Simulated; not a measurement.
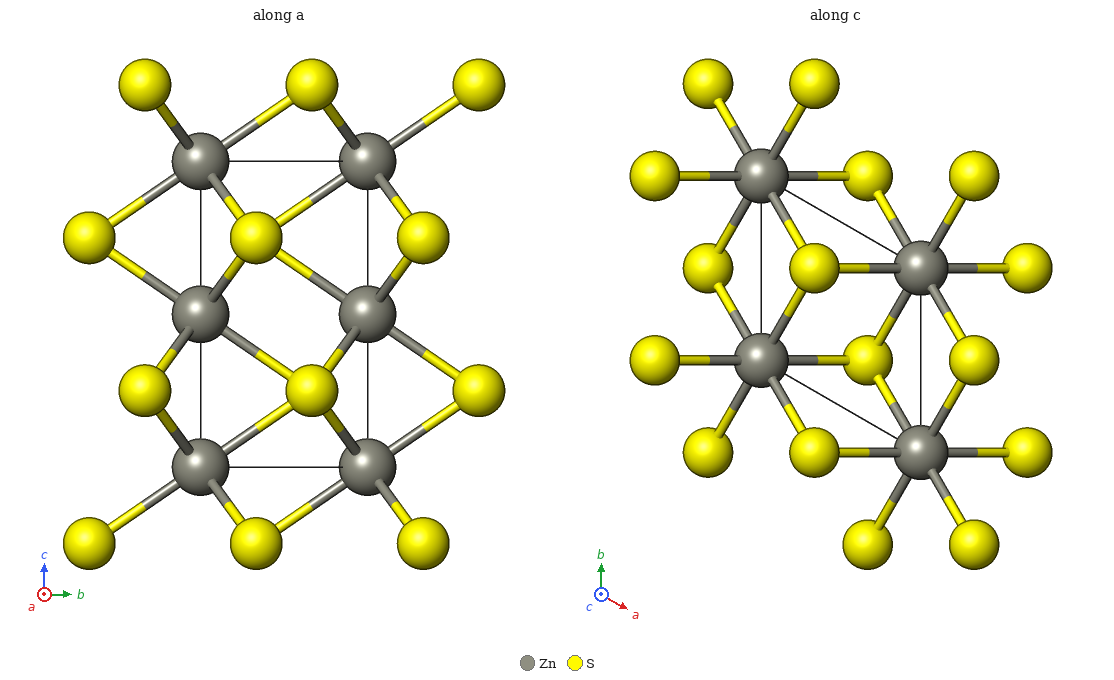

Ball-and-stick drawing of the structure, looking along the a axis and along the c axis. The parallelepiped is the conventional unit cell. A few atoms beyond the faces are included.

ZnS, space group P6_3/mmc (No. 194), a = 3.59 Å, b = 3.59 Å, c = 5.69 Å, α = 90.00°, β = 90.00°, γ = 120.00°.

The numbers come from DFT, PBE, plane waves, PAW, using an energy cutoff of 420 eV, k-mesh 12×12×4, Fermi-Dirac smearing of 0.02 eV, no spin polarisation.

Predict the gap.

Answer. A semiconductor at this level, with a gap of 0.53 eV, indirect; the smallest direct gap is 1.95 eV.

Under what pressure is the structure?

Answer. The computed pressure is 5.8 GPa (compressed: it would expand). The stress isn't hydrostatic: its largest component is 8.2 GPa in size.

The model was built from a structure type filled with these elements by a generator (whether the compound takes this form wasn't checked). The cell was then strained or its atoms displaced on purpose. A calculation with the program used it as input.

At this level of theory the cell isn't at rest (compressed, at 6 GPa), so its distances can differ from those at equilibrium, the more so the softer the solid.

Cost: the PBE single point behind this (4 atoms in its input) took 0.92 s (wall time) on 4 threads (processor not recorded). Command: `dft run input.yaml --threads 4 --pin off --max-ram 3686MiB --backend cpu --events-out ev --progress --plain --runs-dir out`. The program was a development build.
